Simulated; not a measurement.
System: Ge (space group Fm-3m).

Method: plane-wave DFT, scalar-relativistic PAW made under PBE with cores redone for the functional, no dispersion; the given relaxed cell is scaled uniformly, energy at zero smearing counts from the unscaled cell, pressure at the given Fermi-Dirac smearing is positive in compression. All runs: no spin polarisation.

```tsv
setting	value
wave cutoff	420 eV
smearing width	0.1 eV
```

Settings that differ: BLYP: k mesh 14×14×14; revPBE: k mesh 14×14×14; RPBE: k mesh 14×14×14; LDA: k mesh 15×15×15; V(given) differs: BLYP 21.83 Å³/atom, revPBE 19.93 Å³/atom, RPBE 20.07 Å³/atom, LDA 18.11 Å³/atom.

Predict the pressure against V/V(given), with one curve for each functional. The cases: BLYP; revPBE; RPBE; LDA.

The fitted equilibrium volumes, smallest first, are LDA 18.23, revPBE 20.03, RPBE 20.18, BLYP 21.85 Å³/atom. The fitted bulk moduli, smallest first, are BLYP 47.9, RPBE 56.9, revPBE 58.0, LDA 75.1 GPa. For BLYP, the pressure falls from 8.08 GPa at V/V(given) 0.88 to −4.18 GPa at 1.12, and changes sign near 1.00. For revPBE, the pressure falls from 10.09 GPa at V/V(given) 0.88 to −5.13 GPa at 1.12, and changes sign near 1.00. For RPBE, the pressure falls from 9.86 GPa at V/V(given) 0.88 to −5.03 GPa at 1.12, and changes sign near 1.00.

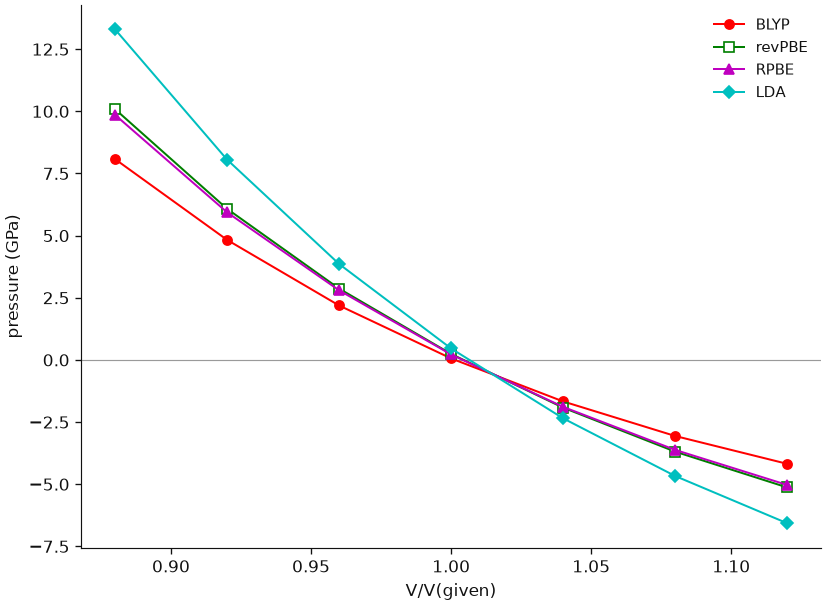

Cost: 28 timed runs behind this took 0.45 to 1.5 s of wall time each (median 1 s), on 2 threads of Arm Neoverse V1 or Intel Xeon Platinum 8488C (Sapphire Rapids), where recorded. For example: BLYP equation of state (7 runs), 0.99 to 1.3 s each; revPBE equation of state (7 runs), 0.81 to 1.5 s each. The times give a sense of scale, and aren't a controlled comparison. Some hosts were shared with other jobs. The program was a development build.
